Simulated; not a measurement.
System: Ga$_{2}$AsP (ordered alloy on zincblende lattice), space group P-4m2 (No. 115), 4 atoms in the cell, relaxed with r2SCAN; a = 3.931 Å, c = 5.553 Å (tetragonal axes). Starting point: PBE, built-in PAW set, no spin polarisation, no spin-orbit coupling, 4×4×4 k mesh, 420 eV cutoff, fixed occupations. Many-body step: G0W0 with empty bands 256, screening cutoff 120 eV and frequency treatment contour deformation.

In PBE the smallest gap over these k points is 1.08 eV, with direct gaps of 1.08 eV at Γ, 2.12 eV at R and 3.86 eV at M.

> What does G0W0 give?

Over the k points that were corrected, the smallest gap goes from 1.08 eV in PBE (direct at Γ) to 1.70 eV in G0W0 (Γ to M), a change of +0.62 eV (+58 %). Counted from the valence top, the lowest empty level moves by +0.80 eV at Γ, +0.69 eV at R and +0.41 eV at M; over the 8 points that were corrected the shifts run from +0.41 to +0.80 eV: a spread of 0.39 eV on a mean of 0.60 eV, so one scissor shift doesn't describe this level. Only two empty levels a point were corrected, so a higher one could drop under them. The top filled level also moves against the valence top, by −0.11 eV at M. Down to 2.7 eV under the top, the filled levels drop by about 0.04 eV more for each eV of depth, so the valence band is stretched by about 4 %.

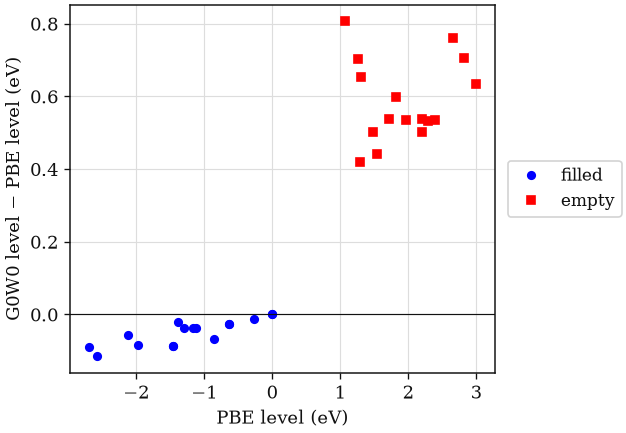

Change of each level from PBE to G0W0 against its PBE energy, both sets counted from their own valence top.

```csv
k point,PBE direct gap (eV),G0W0 direct gap (eV)
Γ,1.08,1.88
R,2.12,2.88
M,3.86,4.40
```

The filled d shell of Ga makes such GW gaps lie low. Spin-orbit coupling is left out, which matters for As. The k mesh is thin for GW. The cell was built by a generator and needn't be a form met in nature. Bands, cutoffs and mesh are finite, so these values aren't at the basis limit.

The run behind this (4 atoms in its input) took 8.1 min of wall time on 2 threads of Arm Neoverse N1. The command was `dft run input.yaml --threads 2 --pin off --max-ram 2211MiB --backend cpu --events-out ev --progress --plain --runs-dir out`. The host was shared with other jobs. The program was a development build.
